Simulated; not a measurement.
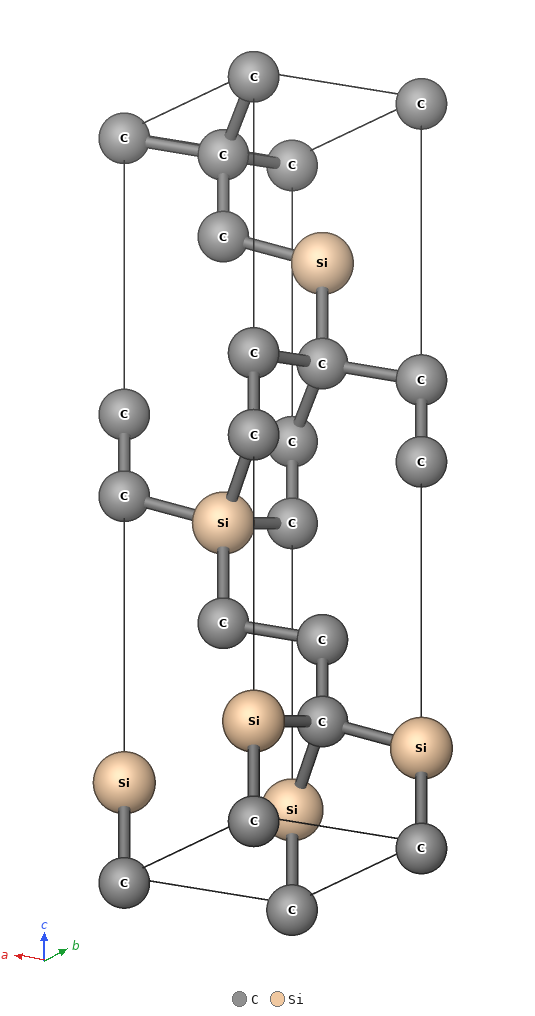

A ball-and-stick rendering, viewed from a general direction. The lines enclose the conventional unit cell; boundary atoms appear with their images.

SiC$_{3}$, space group R3m (No. 160), a = 2.83 Å, b = 2.83 Å, c = 14.01 Å, α = 90.00°, β = 90.00°, γ = 120.00°.

Run with G0W0 on PBE, plane waves, PAW and these settings: a 420 eV plane-wave basis, k-points about 0.43 Å⁻¹ apart, no spin polarisation.

Question: Is it conducting or gapped at this level?

Answer: A semiconductor with a GW gap of 2.38 eV on the k-mesh; by the Kohn–Sham levels that the GW step starts from, with a gap of 1.59 eV, indirect; the smallest direct gap is 3.21 eV.

The initial geometry was a structure type filled with these elements by a generator (whether the compound takes this form wasn't checked). Earlier steps of the study, as a rule a relaxation of our own, may have changed the cell and positions, so they can lie some per cent off the listed ones. The program was used for an electronic-structure calculation on it.

Time and hardware: the run behind this (4 atoms in its input) needed 1.9 min of wall time on 2 threads of Arm Neoverse V1, with a peak memory of 0.38 GiB. The host was shared, so the time is rough. The program was a development build.
